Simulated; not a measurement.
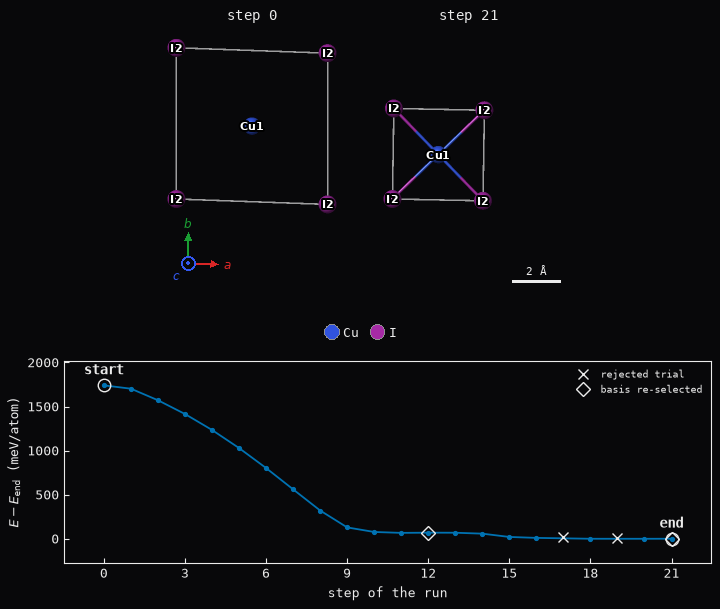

First and last geometry of a relaxation of a free-standing layer of CuI (a generated structure, set up in Cmmm) (coarse preliminary run), with the history of the run. A ball-and-stick model of the cell of the calculation, outlined in the plane, without the vacuum, seen along the c axis.

Theory: DFT PBE, scalar-relativistic, plane waves, PAW. Settings: plane-wave cutoff 420 eV; k-point mesh 4 × 4 × 1; occupations gaussian; smearing width 0.1 eV; collinear spin; cell and atoms relaxed; force threshold 0.04 eV/Å; at most 70 steps.

Question: What do the curves and the structures tell?

Answer: It converged. No atom moves by more than 0.005 Å relative to the cell and the layer's centre. In the plane the drawn cell goes a 6.409 → 3.838 Å (−40.1 %), b 6.409 → 3.838 Å (−40.1 %). Near-neighbour distances that change, for instance: Cu1–I2 4.612 → 2.719 Å, Cu1–I2 (another image) 4.451 → 2.709 Å. New near contacts form, among them: Cu1–I2 (4.45 → 2.71 Å), Cu1–I2 (4.61 → 2.72 Å). The energy falls by 1740 meV per atom in 17 accepted moves (21 points after the start). All forces vanish by symmetry, so only the cell relaxes. The line search rejected the trial steps at points 17, 19 of the run, counted from 0. The SCF was repeated twice at an unchanged geometry on a basis and grid sized afresh for the cell, which shifted the energy by 2.3 meV per atom at most. The program noted that the starting moments weren't kept, and that it reset the height of the cell. Cost: 7.7 min on 1 thread of Arm Neoverse V2, with other jobs on the host, peak memory 1.1 GiB.
